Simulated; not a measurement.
## Ge: a failed or faulty run and its cure

System: Ge (P6/mmm, 1 atom in the cell).
Method of run 1: DFT, PBE, all-electron LAPW, Ueff = 30 eV on Ge f.

Text and figures count atoms from 1; the logs count them from 0 in places.

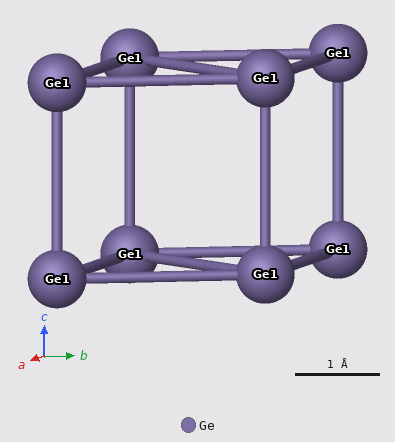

Fig. 1: The structure (ball-and-stick view of the cell of the calculation, seen slightly off an axis; atoms are numbered from 1 in the order of the input). Near neighbours in the crystal (not all of them lie inside the picture): Ge has 8 Ge at 2.37 to 2.53 Å.

## Input, run 1
```yaml
crystal:
  lattice:
    - [2.5341786267, 0.0, 0.0]
    - [-1.2670893133, 2.1946630685, 0.0]
    - [0.0, 0.0, 2.3707312359]
  atoms:
    - { symbol: Ge, position: [0.0, 0.0, 0.0] }
kpoints:
  mp_grid: { grid: [17, 17, 15] }
scf:
  occupations: { method: fermi_dirac, width: 0.1 }
  max_iter: 100
hamiltonian:
  xc: pbe
  pseudopotentials: { kind: all_electron, lapw: { basis_error: 0.001 } }
  hubbard: { sites: [{ species: Ge, l: f, u_eff: 30.0 }] }
output:
  forces: true
  stress: true
  eigenvalues: true
  populations: true
```

Launched with:
```bash
dft run input.yaml --threads 1 --pin off --max-ram 2048MiB --backend cpu --events-out ev --progress --plain --runs-dir out
```

Hardware: 1 thread of Intel Xeon (Granite Rapids), 64 GiB of memory available, shared host.

## Output (run 1)
```
Error: invalid value for `hamiltonian.pseudopotentials.projection_atoms`: `1s2 2s2 2p6 3s2 3p6 3d10 4s2 4p2 4f0` of Ge: PBE doesn't bind the shell 4f of the free atom, whose level lies at +1.07 eV. Type another configuration
```

What went wrong, and how is the input to be mended?

This input holds a deliberate fault: a U on a shell that isn't there (`hamiltonian.hubbard`). The program refused the input: “invalid value for `hamiltonian.pseudopotentials.projection_atoms`: `1s2 2s2 2p6 3s2 3p6 3d10 4s2 4p2 4f0` of Ge: PBE doesn't bind the shell 4f of the free atom, whose level lies at +1.07 eV. Type another configuration”

A run of the same system that converges differs from this input as follows (lines with − go, lines with + come):
```diff
-  max_iter: 100
-  hubbard: { sites: [{ species: Ge, l: f, u_eff: 30.0 }] }
```

## Output, shortened to warnings, some set-up lines, iterations and results (run 2)
```
Basis set: ecut = 343.43522214946603 eV, 199 PW (Γ), exchange–correlation at level 2
Symmetry: 24 space group operations
k-points: 264 of 4335
Initial density: superposition of atomic densities (chi_scale 0.1, normalization cell)
[...]
SCF iter   1: F=—  HF=-57115.255586 eV  |F-HF|=—  |Δ(HF+E_count)|=         —  Δρ=2.12e-2  dr2=2.86e-2  ethr=1.30e-4  ⟨swp⟩=3.0  Hψ=26968  notcnv=0
SCF iter   2: F=—  HF=-57115.236917 eV  |F-HF|=—  |Δ(HF+E_count)|=   1.87e-2  Δρ=1.40e-2  dr2=1.50e-2  ethr=1.30e-4  ⟨swp⟩=2.0  Hψ=10748  notcnv=0
SCF iter   3: F=—  HF=-57115.235935 eV  |F-HF|=—  |Δ(HF+E_count)|=   9.82e-4  Δρ=6.27e-3  dr2=2.89e-3  ethr=6.84e-5  ⟨swp⟩=2.0  Hψ=10601  notcnv=0
SCF iter   4: F=—  HF=-57115.236011 eV  |F-HF|=—  |Δ(HF+E_count)|=   7.65e-5  Δρ=4.87e-4  dr2=2.24e-5  ethr=1.01e-7  ⟨swp⟩=2.0  Hψ=18554  notcnv=0
SCF iter   5: F=-57115.236010 eV  HF=-57115.236009 eV  |F-HF|=9.54e-8  |Δ(HF+E_count)|=   1.75e-6  Δρ=3.30e-5  dr2=7.02e-8  ethr=1.01e-7  ⟨swp⟩=2.0  Hψ=10600  notcnv=0
SCF 1 converged in 5 iterations: F = -57115.236010 eV  dr2 = 7.02e-8
SCF converged after 5 iterations
Free energy (F): -57115.236010 eV
Harris-Foulkes:  -57115.236009 eV  (|F-HF|=9.54e-8)
Internal energy: -57115.224945 eV  (E = F + TS)
E sigma→0 (E₀):  -57115.230477 eV
Entropy (-TS):   -0.011065 eV (-11.065 meV/atom)
Fermi energy:    19.949463 eV
--- Per-component energies (eV) ---
  E_band       = -836.887733
  E_kinetic    = 58327.500366
  E_xc         = -2173.654363
  E_electrostatic = -113269.070948  (all electrons and nuclei)
  E_smearing   = -0.011065  (= −TS)
  E_closure    = 0.000000  (closes the sum)
  E_atoms      = -57111.799917  (free atoms, spherical and without spin; not in F)
  Σ components = -57115.236010   (vs F -57115.236010, Δ=0.00e0)
  Basis errors (estimates in eV, not in F): energy 3.3e-4 per atom: plane waves 3.0e-4 (1.6e-4 summed), levels above the bands 7.4e-72, relativity 2.1e-8, radial functions 3.0e-5, core shells 5.7e-11; eigenvalues (radial functions only) 2.1e-6; not estimated: angular momenta, meshes, grids; target …
--- Forces (eV/Å), atoms counted from 1 ---
  atom   1  Ge     0.00000000     0.00000000     0.00000000
  max |Σ_I F_I| component: 2.05e-33 eV/Å
--- Stress (GPa, compression-positive) ---
       61.703281       0.000000       0.000000
        0.000000      61.703281       0.000000
        0.000000       0.000000      61.439816
  P = ⅓ Tr σ = 61.6155 GPa (616.155 kbar)
--- Löwdin populations: 1 site ---
  site symbol       q [e]
     0     Ge     31.9642
  spilling = 0.001120 (of n_electrons = 32.000000)
```

## The two runs side by side

| quantity | run 1 | run 2 |
| --- | --- | --- |
| outcome | refused | converged |
| free energy per atom (eV) | – | −57115.2360 |
| pressure (GPa) | – | 61.62 |
| volume per atom (Å³) | – | 13.19 |
| largest force (eV/Å) | – | 0.000 |
| SCF iterations | – | 5 |
| irreducible k-points | – | 264 |
| plane waves at Γ | – | 199 |

Notes on run 2: The cell is under a pressure of 62 GPa at this level, so it is not at its volume of zero pressure.
